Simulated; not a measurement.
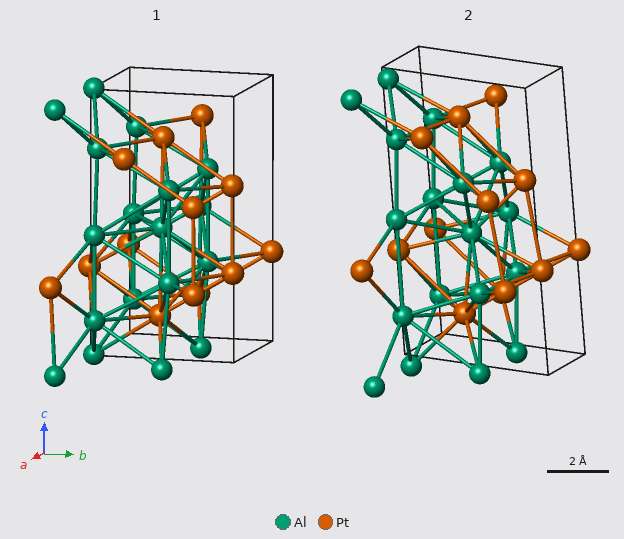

Two geometries of a crystal of Al2Pt (a generated structure, set up in P1) (coarse preliminary run), drawn at one scale. One is the start of a relaxation, the other its converged end. The picture is a ball-and-stick view of the cell of the calculation, repeated 2 × 1 × 1 with one cell outlined, seen slightly off an axis.

Method: DFT PBE, scalar-relativistic, plane waves, PAW. Settings: plane-wave cutoff 420 eV; k-point mesh 6 × 4 × 4; occupations gaussian; smearing width 0.2 eV; no spin polarisation; cell and atoms relaxed; force threshold 0.025 eV/Å; at most 60 steps.

Question: Which of the two is the end point?

Answer: Structure 2 is the relaxed one. The atom that moves furthest relative to the cell is an Al atom (0.42 Å along [1 1 −2]). Largest moves by element: Al 0.42 Å, Pt 0.31 Å. Cell: a 4.286 → 4.139 Å (−3.4 %), b 4.919 → 4.957 Å (+0.8 %), c 8.891 → 9.582 Å (+7.8 %), α 90.0° → 99.8°, γ 90.8° → 90.0°. Volume +3.3 %. Some distances before and after: Al–Pt 2.960 → 3.878 Å, Al–Pt 2.958 → 3.855 Å, Al–Pt 2.990 → 3.877 Å, Al–Pt 2.989 → 3.857 Å. Within 0.06 Å the space group is P1 at the start and Amm2 at the end; at a tighter tolerance small leftover displacements or strains of the cell lower it. The energy falls by 102 meV per atom in 7 accepted moves (9 points after the start). Largest force component: 1.2 eV/Å at the start, 0.02 eV/Å at the end. The pressure goes from −1.59 to 0.05 GPa. At 2 points the geometry stayed and the basis and grid were re-selected for the new cell (energy shift of 1.8 meV per atom at most each time). Cost: 9.3 min on 1 thread of Intel(R) Xeon(R) Processor @ 2.70GHz, with other jobs on the host, peak memory 0.71 GiB.
